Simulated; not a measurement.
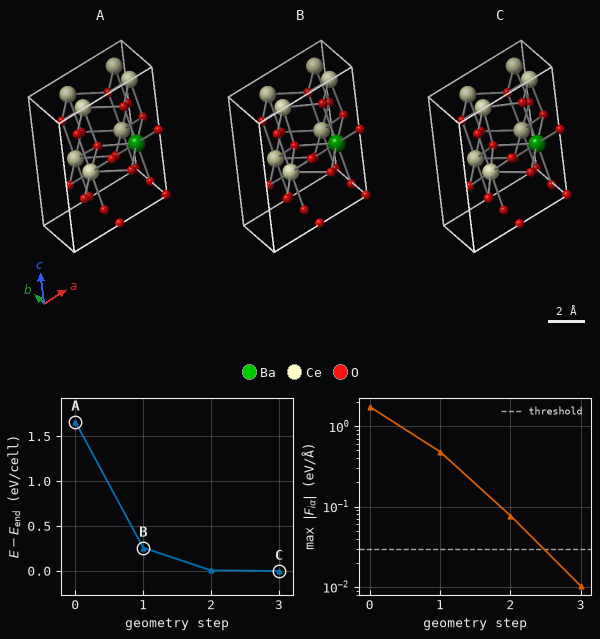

Frames of a relaxation of a defect cell of composition BaCe₇O₁₆, marked on the history of the run. The picture is a ball-and-stick view of the cell of the calculation, reduced to other axes (origin shifted), seen slightly off an axis. Lengths and directions refer to the drawn axes.

Level of theory: DFT r2SCAN, scalar-relativistic, plane waves, PAW. (plane-wave cutoff 500 eV; k-point mesh 2 × 2 × 2; occupations gaussian; smearing width 0.02 eV; no spin polarisation; atoms relaxed in a fixed cell; force threshold 0.03 eV/Å; at most 40 steps)

Question: What happens along the run?

Answer: After 3 geometry steps the energy has fallen by 1.663 eV per cell of the calculation. Largest force component: 1.8 eV/Å at the start, 0.01 eV/Å at the end. The largest move is that of an O atom, 0.26 Å roughly along [−3 1 1]. Largest moves by element: O 0.26 Å, Ba 0.04 Å. Ce stays in place. The lattice vectors keep their values. Among the contacts that change: Ba–O 2.270 → 2.554 Å, Ba–O 2.340 → 2.554 Å, Ba–O 2.362 → 2.554 Å, Ba–O 2.389 → 2.554 Å. Among the angles between lasting bonds that change: Ba–O–Ce 112.2° → 104.8°, Ce–O–Ce 107.1° → 113.7°, Ba–O–Ce 110.7° → 104.8°. Cost: 91 s on 8 threads of Intel(R) Xeon(R) Processor @ 2.70GHz, with other jobs on the host, peak memory 2.9 GiB. From step 0 to 1: O atoms move most (0.19 Å), energy −1.404 eV per cell of the calculation. From step 1 to 3: an O atom moves most (0.09 Å), energy −0.259 eV per cell of the calculation.

Limits of the set-up: the k-point mesh is coarse for a cell with partly filled bands; the periodic images lie only 7.7 Å apart, so the values are limited by the cell's size; 4f states are treated without a Hubbard U.
